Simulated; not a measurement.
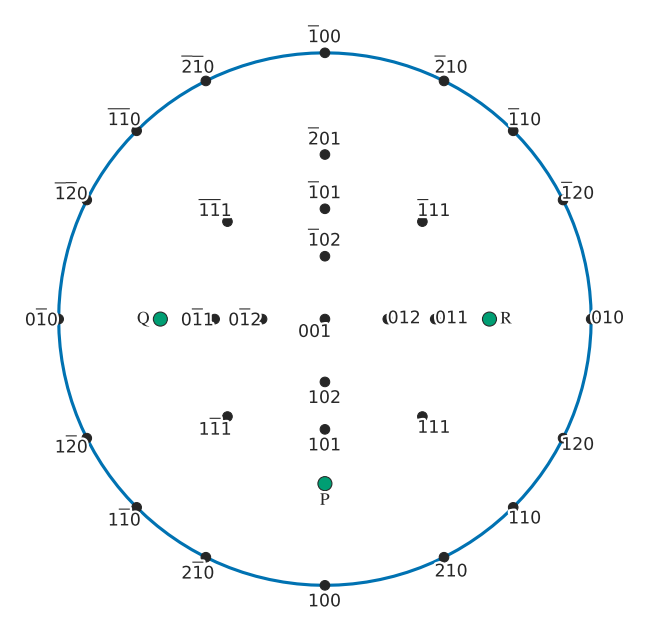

Stereographic projection of plane normals (upper hemisphere) centred on (0 0 1). Crystal: LaSb, coordinates from a relaxation with DFT, LDA, plane waves, PAW; the starting structure was generated, so it need not be a known form of this composition. The drawing is computed from the coordinates (standard cell, symmetry found to 0.002 Å).

a = 7.115 Å, b = 7.115 Å, c = 7.115 Å, α = 90.00°, β = 90.00°, γ = 90.00°.

Q: Index the poles marked P, Q, R.

A: P is (2 0 1), 63.4° from the centre; Q is (0 −2 1), 63.4° from the centre; R is (0 2 1), 63.4° from the centre.

Q: Which zone does the coloured great circle trace?

A: The zone [0 0 1]: its poles satisfy l = 0.

Q: What is the angle between the normals of (−1 0 0) and (0 1 2), and what are their d_hkl = 1/|g|?

A: 90.0°; d = 7.115 Å and 3.182 Å.

The LDA relaxation behind this (2 atoms in its input) took 7.3 s of wall time on 2 threads (processor not recorded). The program was a development build.
